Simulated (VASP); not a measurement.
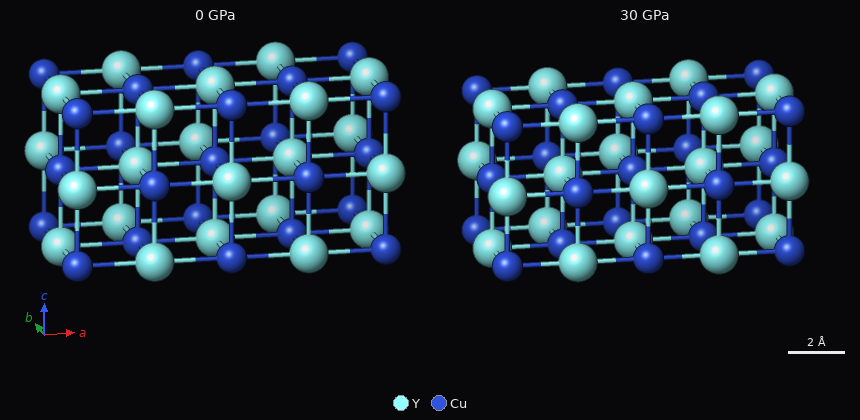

Solid YCu (a generated structure, set up in Fm-3m), relaxed (cell and atoms) at several target pressures. The picture shows the first and the last member. A ball-and-stick model of the conventional cell (4 times the calculation's cell), repeated 2 × 1 × 1 with one cell outlined, seen slightly off an axis. Lengths and directions refer to the drawn axes.

Computed with VASP 6.6.1: PBEsol, VASP PAW PBE potentials, recommended. Set-up: plane-wave cutoff 600 eV; k-point mesh 8 × 8 × 8; occupations fermi-dirac; smearing width 0.05 eV; no spin polarisation.

```csv
pressure (GPa),volume (Å³/atom),a (Å)
0,22.757,5.668
2,22.114,5.614
5,21.304,5.544
10,?,?
20,18.588,5.298
30,17.405,5.183
```

Fill in the missing row.

Answer. Murnaghan's form V = V₀(1 + B′P/B₀)^(−1/B′), with V₀ = 22.757 Å³ from the row at zero pressure, fits the other rows with B₀ = 67.5 GPa and B′ = 3.51 (largest miss 0.014 Å³). At 10 GPa it gives 22.757 × (1 + 3.51 × 10/67.5)^(−1/3.51) = 20.198 Å³ per atom. The calculation gives 20.183 Å³/atom (a = 5.445 Å). The estimate is 0.015 Å³/atom too high. From the first member to the last: Cu–Y 2.834 → 2.592 Å.

The whole series:

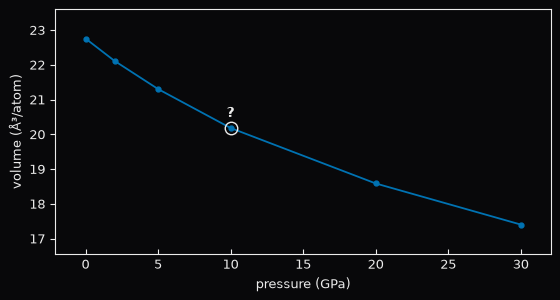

Timing: 6 timed runs behind this (PBEsol cell relaxation; inputs of 2 atoms) took 98 s to 3.9 min of wall time each (median 2.1 min), on one MPI rank of AMD EPYC 9R14 (Zen 4). Launch command: `mpirun -np 1 vasp_std > vasp.out`. The hosts were shared with other jobs, which can slow a run.
